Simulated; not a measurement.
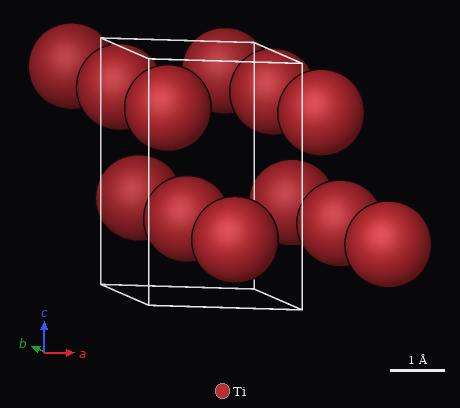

Solid Ti (built on the hcp type) (coarse preliminary run), before the relaxation. The picture is a spheres-only view of the cell of the calculation, repeated 2 × 3 × 1 with one cell outlined, seen slightly off an axis.

Computed with DFT PBE, scalar-relativistic, plane waves, PAW.

The input:
```yaml
crystal:
  lattice:
    - [2.95, 0.0, 0.0]
    - [-1.475, 2.5547749412, 0.0]
    - [0.0, 0.0, 4.6846]
  atoms:
    - { symbol: Ti, position: [0.3333333333, 0.6666666667, 0.75] }
    - { symbol: Ti, position: [0.6666666667, 0.3333333333, 0.25] }
basis:
  ecutwfc: 420
  ecutrho_ratio: 4
kpoints:
  mp_grid: { grid: [8, 8, 4] }
hamiltonian:
  xc: pbe
scf:
  occupations: { method: gaussian, width: 0.05 }
output:
  forces: true
  stress: true
  eigenvalues: true
relax:
  f_tol: 0.03
  max_steps: 60
  cell: { stress_tol: 0.3 }
```

> Where does the relaxation end?

After 2 accepted moves (4 points after the start) the energy has fallen by 2.1 meV per atom. All forces vanish by symmetry, so only the cell relaxes. Pressure: −1.83 GPa at the start and 0.09 GPa at the end. The line search rejected the trial step at point 1 of the run, counted from 0. The SCF was repeated once at an unchanged geometry on a basis and grid sized afresh for the cell, which shifted the energy by less than 0.05 meV per atom at most. The atoms keep their places relative to the cell (all moves are under 0.005 Å). The volume changes by −1.8 %, with a = b 2.950 → 2.941 Å (−0.3 %), c 4.685 → 4.628 Å (−1.2 %). Some distances before and after: Ti1–Ti2 2.896 → 2.870 Å, Ti1–Ti1 2.950 → 2.941 Å. The space group stays P6_3/mmc (No. 194).

The structure at the end:

```
CELL_PARAMETERS angstrom
2.94137 0.00000 0.00000
-1.47069 2.54730 0.00000
0.00000 0.00000 4.62816
ATOMIC_POSITIONS crystal
Ti 0.33333 0.66667 0.75000
Ti 0.66667 0.33333 0.25000
```

The end point in the same view:

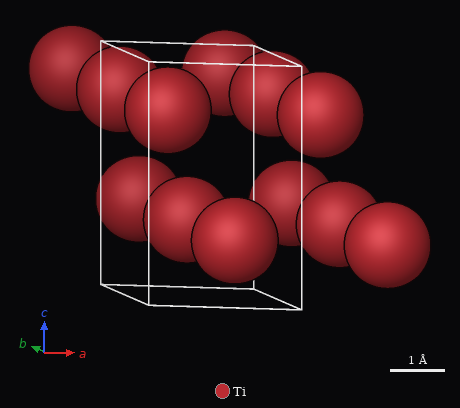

Time and hardware: a run of the PBE cell relaxation behind this (2 atoms in its input) took 2.2 s of wall time on 4 threads (processor not recorded). The program was a development build.
